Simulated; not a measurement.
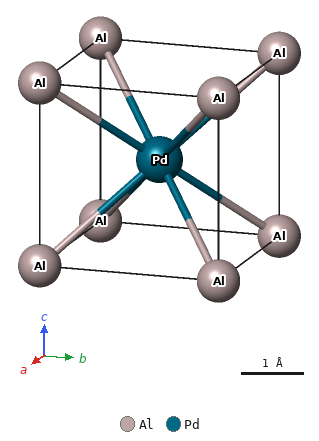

Normal modes of a crystal of AlPd (a generated structure), space group Pm-3m (No. 221), at the zone centre. Style: ball-and-stick. Shown: the cell of the calculation, slightly off an axis.

Level of theory: DFT PBE, scalar-relativistic, plane waves, PAW. Set-up: plane-wave cutoff 420 eV; k-point mesh 20 × 20 × 20; occupations fermi dirac; smearing width 0.15 eV; no spin polarisation.

The frequencies depend somewhat on the k-mesh and the smearing.

List the optical modes.

The calculation's cell holds 2 atoms, so there are 3 optical modes, in 1 level. The optical modes span T₁u. No level is unstable.

```
level  symmetry  frequency (cm⁻¹)         activity
    1       T₁u               223  infrared-active
```

In this calculation the crystal has no gap, so free carriers would screen its infrared response.

The displacement patterns (one member of each degenerate set):

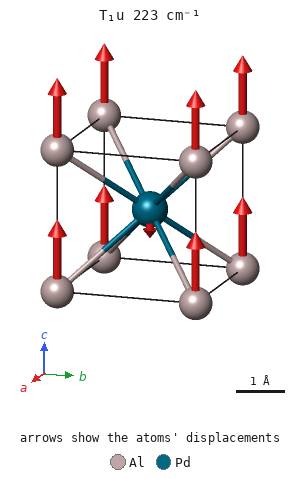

Timing: the PBE phonon run behind this took 2 min of wall time on one thread of Intel Xeon 6975P-C (Granite Rapids), with a peak memory of 1.6 GiB. The host was shared, so the time is rough. The program was a development build.
